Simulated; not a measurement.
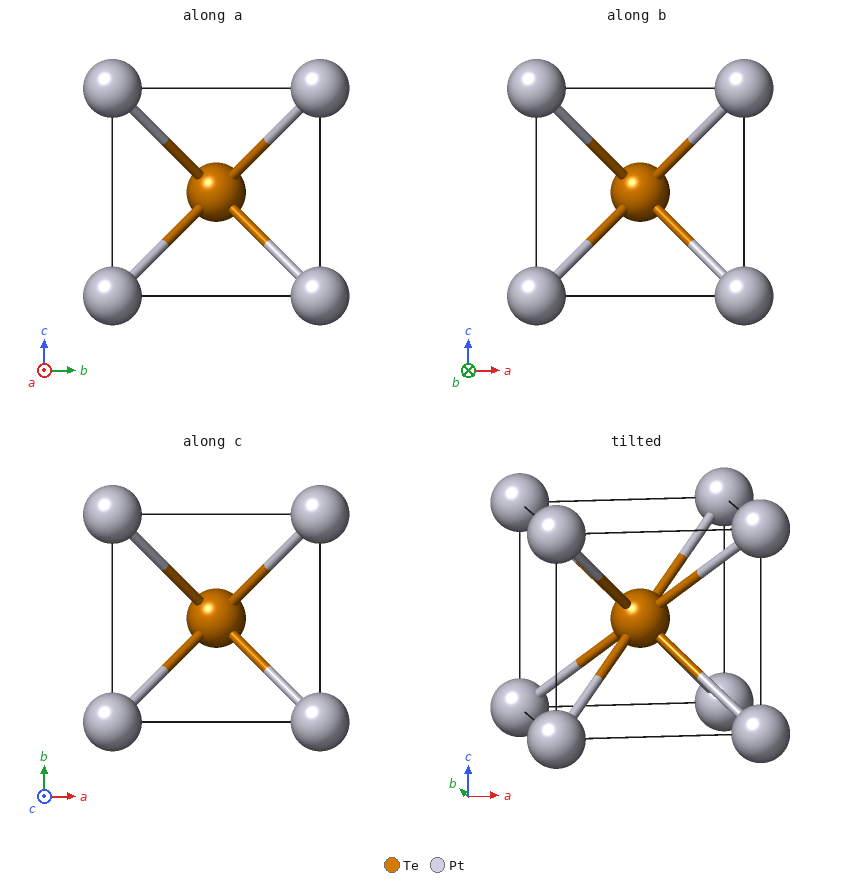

Ball-and-stick representation of a periodic structure, projected along the a axis, along the b axis, along the c axis and slightly off an axis. Atoms at the boundary of the conventional unit cell (the box) are drawn once for each face, edge or corner they touch.

Lattice parameters: a = 3.442 Å, b = 3.442 Å, c = 3.442 Å, α = 90.00°, β = 90.00°, γ = 90.00°.

Question: Transcribe the picture into a table of Wyckoff sites.

Answer: Space group Pm-3m (No. 221).
| atom | site | x | y | z |
| --- | --- | --- | --- | --- |
| Te | 1b | 0.5000 | 0.5000 | 0.5000 |
| Pt | 1a | 0.0000 | 0.0000 | 0.0000 |

The structure was taken from a textbook structure type filled with these elements (whether it is the usual form wasn't checked). The structure drawn was relaxed with DFT PBE, scalar-relativistic, plane waves, PAW.

Cost: the PBE cell relaxation behind this (2 atoms in its input) needed 46 s (wall time) on one thread of Arm Neoverse N1, with a peak memory of 0.41 GiB. The host was shared, and the program was a development build.
